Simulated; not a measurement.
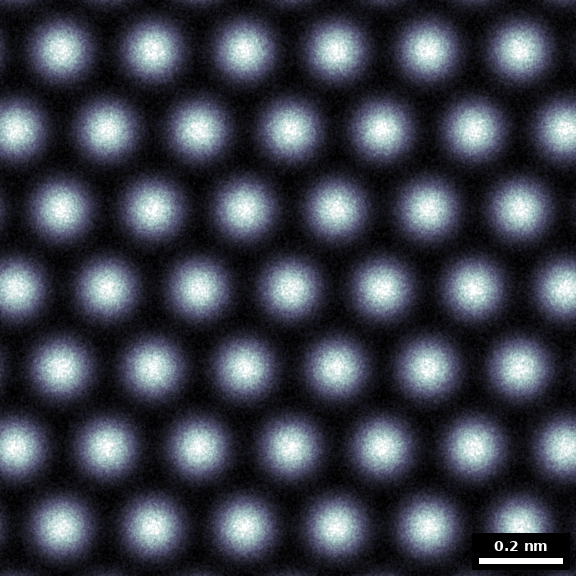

Z-contrast image of a crystal. The image is simulated as a sum over atoms of Z^1.8, blurred by a 1.06 Å probe (no channelling). The probe carries 25 % of its weight in a tail 2.5 times as wide. Shot noise was added.

### Measure the repeat of the pattern.

The pattern repeats on a hexagonal net with a repeat of 2.2 Å.

### Which plane group does this projection have?

p6mm: sixfold points with mirror lines through them.

### How many columns does the smallest repeating cell hold, and how many levels of brightness?

1 column in the primitive cell of 4.3 Å², all of one brightness.

The crystal is ThN (F-43m, No. 216) seen along [111]. Model: the input geometry of a calculation; the starting structure was generated, so it need not be a known form of this composition.

Run time: the LDA single point behind this (2 atoms in its input) took 7.1 s (wall time) on 4 threads of Arm Neoverse N1, with a peak memory of 0.36 GiB. The host was shared with other jobs. The program was a development build.
